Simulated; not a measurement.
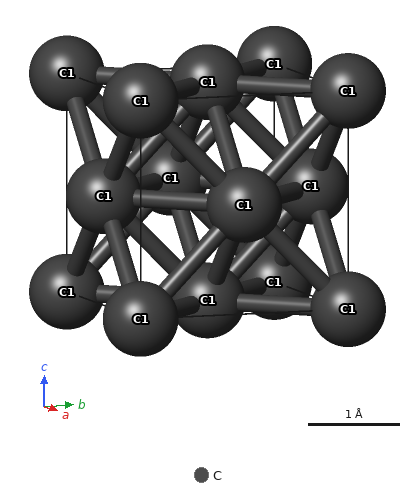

*The structure as given in the input (ball-and-stick view of the cell 4 times as large as that of the calculation, set on its symmetry axes, seen slightly off an axis; atoms are numbered from 1 in the order of the input).*

**C: single-point calculation**

System: C (Fm-3m, 1 atom in the cell).
Method: DFT, PBE, PAW with the program's default frozen-core files, scalar-relativistic, no spin polarisation.

Its volume is 0.49 times that of the source entry. It belongs to a series of runs on one base structure; here: volume scaled by 0.489, to set the pressure. Figures and captions count atoms from 1; the log counts them from 0 in places.

## Output
```
Engine: dft, x86_64-unknown-linux-gnu
Pseudopotentials: kind: paw
Pseudopotential: C, paw, valence charge 4, recommended cutoff 420 eV (normal), C.paw
Functional definition: PBE
  parameter kappa = 0.804
  parameter beta = 0.06672455060314922
  exchange = pbe_x(kappa = kappa, mu = beta*pi^2/3)
  correlation = pbe_c(beta = beta)
Crystal: 1 atoms, lattice volume = 3.591 Å³
Basis set: ecut = 420 eV, 65 PW (Γ), exchange–correlation on 24×24×24 points (8 copies of the dense FFT grid, shifted against one another)
Bands: 6, of which v1, the nominal top of the filled ones, is band 2 counted from 1 (1 counted from 0)
Symmetry: 48 space group operations
Space group: Fm-3m (ITA 225), of the structure as read, at distance tolerance 1.5e-5 Å
k-points: 624 of 21952
Non-local potential: C, projectors of the file, l = 0: 2, l = 1: 2, l = 2: 1
PAW form: soft (Blöchl's): semilocal exchange-correlation on the pseudo side does not see the compensation charge
PAW one-centre angular grid: C, 110 points (default); XC on 64 Gauss nodes
Initial density: superposition of atomic densities (neutral atoms: chi_scale 0, normalization atom), corrected by the library's trained network
Initial wavefunctions: pseudopotential atomic-orbital guess
Functional: x = pbe(κ = 0.804, μ = 0.2195149727645171), c = pbe(β = 0.06672455060314922)
SCF iter   1: F=—  HF=-243.793864 eV  |F-HF|=—  |Δ(HF+E_count)|=         —  Δρ=4.58e-2  dr2=2.83e-2  ethr=1.77e-3  ⟨swp⟩=4.1  Hψ=27417  notcnv=0
preconditioner: auto → none  [metal: Δε(μ)=0.015 eV  Ē_g=32.196 eV  σ=0.050 eV  W_gap=0.07  n_scr=0 (ndim 8)  ℏωp=39.2 eV  f_vac=0.000  D(μ)=0.29/eV (n_scr^D=0)]
SCF iter   2: F=—  HF=-243.794909 eV  |F-HF|=—  |Δ(HF+E_count)|=   1.04e-3  Δρ=2.28e-2  dr2=6.90e-3  ethr=7.06e-4  ⟨swp⟩=1.8  Hψ=9253  notcnv=0  defer=103
SCF iter   3: F=—  HF=-243.794706 eV  |F-HF|=—  |Δ(HF+E_count)|=   2.03e-4  Δρ=6.21e-4  dr2=5.79e-6  ethr=1.73e-4  ⟨swp⟩=1.9  Hψ=5052  notcnv=0  defer=139
SCF iter   4: F=—  HF=-243.794704 eV  |F-HF|=—  |Δ(HF+E_count)|=   2.32e-6  Δρ=1.23e-4  dr2=2.29e-7  ethr=1.45e-7  ⟨swp⟩=2.3  Hψ=4776  notcnv=0  defer=139
iter 5 did not close the SCF: its close was put off for the readings that it lacked (scf_convergence_deferred on its scf_iter line)
SCF iter   5: F=-243.794704 eV  HF=-243.794704 eV  |F-HF|=3.16e-10  |Δ(HF+E_count)|=   3.49e-8  Δρ=1.49e-5  dr2=3.15e-9  ethr=5.72e-9  ⟨swp⟩=1.0  Hψ=3602  notcnv=0  defer=139
SCF iter   6: F=-243.794704 eV  HF=-243.794704 eV  |F-HF|=3.58e-12  |Δ(HF+E_count)|=  7.41e-11  Δρ=8.51e-7  dr2=7.62e-12  ethr=7.87e-11  ⟨swp⟩=1.7  Hψ=12001  notcnv=0
SCF 1 converged in 6 iterations: F = -243.794704 eV  dr2 = 7.62e-12
  greatest PAW one-centre occupation: 0.704 electrons in one spin orbital (limit 2), on the C atom at site 0 (counted from 0), in its partial waves of l = 0
```

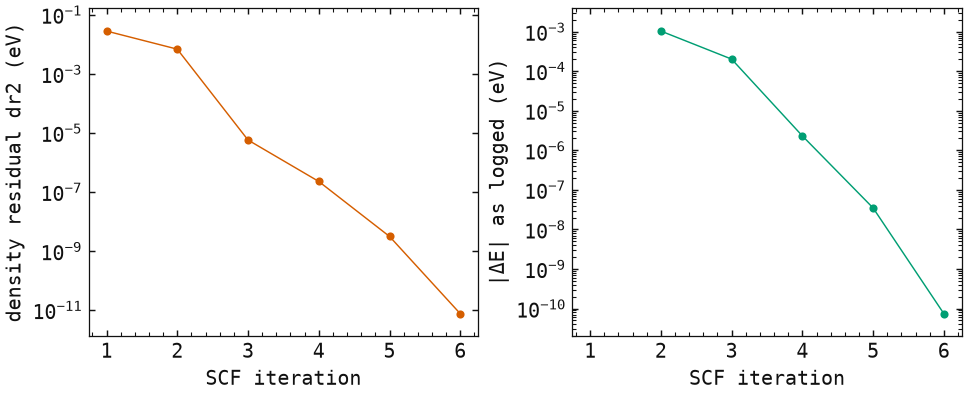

*Convergence of the self-consistent field: density residual dr2 and size of the energy change against the SCF iteration.*

The residual falls at every step.

```
SCF converged after 6 iterations
Free energy (F): -243.794704 eV
Harris-Foulkes:  -243.794704 eV  (|F-HF|=3.58e-12)
Internal energy: -243.792365 eV  (E = F + TS)
E sigma→0 (E₀):  -243.793535 eV
Entropy (-TS):   -0.002339 eV (-2.339 meV/atom)
Fermi energy:    26.669441 eV
--- Per-component energies (eV) ---
  E_band       = 54.725331
  E_kinetic    = 102.656097
  E_local      = -8.896672  (includes V_loc(G=0)·N_el)
  E_nonlocal   = 29.286080
  E_hartree    = 1.520218
  E_xc         = -52.286708
  E_vxc        = -65.261206  (∫ρ·V_xc dr)
  E_paw        = -98.801715  (= ΣΔE_a)
  E_vpaw       = -6.099413  (= ΣTr[D̂ρ^β])
  E_aug_tail   = 0.000006  (compensation charges beyond the density's cutoff)
  E_ewald      = -217.269671
  E_smearing   = -0.002339  (= −TS)
  E_closure    = 0.000000  (closes the sum)
  Σ components = -243.794704   (vs F -243.794704, Δ=0.00e0)
--- Forces (eV/Å), atoms counted from 1 ---
  atom   1  C     -0.00000000    -0.00000000    -0.00000000
  max |Σ_I F_I| component: 1.75e-32 eV/Å
--- Stress (GPa, compression-positive) ---
      383.676852      -0.000000       0.000000
        0.000000     383.676852       0.000000
        0.000000      -0.000000     383.676852
  P = ⅓ Tr σ = 383.6769 GPa (3836.769 kbar)
--- Band table (eV; the first three rows and the last of 624) ---
  k-point 0: bands = ["-5.1164", "41.5137", "41.5137", "41.5137", "67.4084", "67.4084"]
  k-point 1: bands = ["-5.0387", "41.1910", "41.4454", "41.4454", "66.3491", "67.5709"]
  k-point 2: bands = ["-4.8057", "40.2370", "41.2516", "41.2516", "64.6722", "68.0261"]
  k-point 623: bands = ["17.2635", "17.2635", "21.8460", "26.0498", "55.5991", "67.2853"]
```

The run was set up as follows.

## Input
```yaml
crystal:
  lattice:
    - [0.0, 1.2154552085, 1.2154552085]
    - [1.2154552085, 0.0, 1.2154552085]
    - [1.2154552085, 1.2154552085, 0.0]
  atoms:
    - { symbol: C, position: [0.0, 0.0, 0.0] }
kpoints:
  mp_grid: { grid: [28, 28, 28] }
scf:
  occupations: { method: fermi_dirac, width: 0.05 }
hamiltonian:
  xc: pbe
  pseudopotentials: { kind: paw }
output:
  forces: true
  stress: true
  eigenvalues: true
```

Launch command:
```bash
dft run input.yaml --threads 1 --pin off --max-ram 3584MiB --backend cpu --events-out ev --progress --plain --runs-dir out
```

## Results in brief

| quantity | value |
| --- | --- |
| outcome | converged |
| space group (tolerance 0.01 Å) | Fm-3m (225) |
| electrons treated | 4 |
| free energy | −243.7947 eV |
| Fermi energy | 26.669 eV |
| pressure | 383.68 GPa |
| largest force (length of the vector) | under 0.001 eV/Å |
| hardware | 1 thread of Intel Xeon @ 2.50GHz (Skylake/Cascade Lake), 192 GiB of memory available, shared host |
| wall time | 2.2 s |
| peak memory | 0.34 GiB |

## Notes

The cell is under a pressure of 384 GPa at this level, so it is not at its volume of zero pressure.
